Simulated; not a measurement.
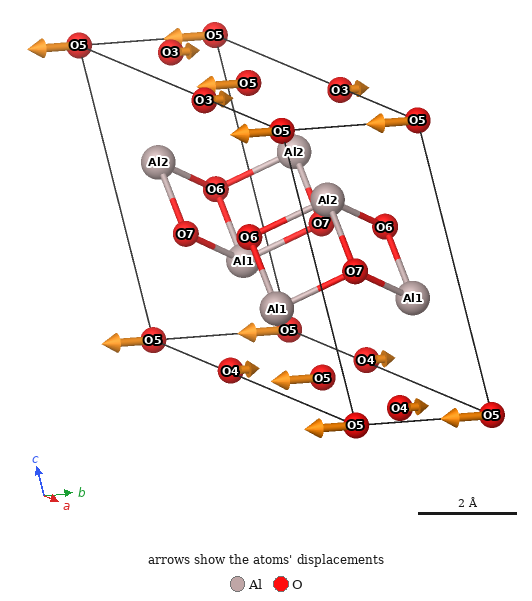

The lowest optical mode of solid Al2O5 (a generated structure), space group C2/m (No. 12), at the zone centre. The orange arrows are the displacements of the atoms (eigenvector over the root of the mass), of arbitrary overall length and sign. A ball-and-stick model of the conventional cell (2 times the calculation's cell), seen slightly off an axis. Lengths and directions refer to the drawn axes.

All numbers below come from DFT PBE, scalar-relativistic, plane waves, PAW.

Input
```yaml
crystal:
  lattice:
    - [5.1877450581, -1.5098568241, -0.9430139123]
    - [5.1877450581, 1.5098568241, -0.9430139123]
    - [-5.5960840949, 0.0, 6.5807010059]
  atoms:
    - { symbol: Al, position: [0.4083606066, 0.4083606066, 0.6826888414] }
    - { symbol: Al, position: [0.5916393934, 0.5916393934, 0.3173111586] }
    - { symbol: O, position: [0.6235698064, 0.6235698064, 1.0079336259] }
    - { symbol: O, position: [0.3764301936, 0.3764301936, -0.0079336259] }
    - { symbol: O, position: [0.0, 0.0, 0.0] }
    - { symbol: O, position: [0.1283176883, 0.1283176883, 0.4554407928] }
    - { symbol: O, position: [0.8716823117, 0.8716823117, 0.5445592072] }
basis:
  ecutwfc: 420
kpoints:
  mp_grid: { grid: [10, 10, 6] }
hamiltonian:
  xc: pbe
scf:
  occupations: { method: fixed }
output:
  eigenvalues: true
phonons:
  method: dfpt
  dielectric: true
  rigid_motions: translations
  eigenvectors: true
```

Launched with:
```bash
dft run input.yaml --threads 4 --pin off --max-ram 12288MiB --backend cpu --events-out ev --progress --plain --runs-dir out
```

Frequencies are those without the non-analytic (LO–TO) term.

Is the structure stable against all modes at this point?

No. This is the A_u mode at 584i cm⁻¹, the lowest optical level, infrared-active by symmetry. The Al atoms hardly move; all motion is along b; atoms of one kind move against one another, with no net shift of their sublattice; the Al–O bond lengths don't change to first order, so for these it is a bending, tilting or sliding motion. The frequency is imaginary, so the structure is unstable against this distortion. Freezing in the drawn pattern lowers the space group from C2/m to C2 (No. 5). Its infrared intensity is 210 (D/Å)²/amu.

Limits of the set-up: without a dispersion correction the spacing of layers or molecules that only dispersion holds together is unreliable.

The PBE phonon run behind this took 17 min of wall time on 4 threads of Intel Xeon at 2.5 GHz (Skylake/Cascade Lake), with a peak memory of 3.5 GiB. The host was shared, and the program was a development build.
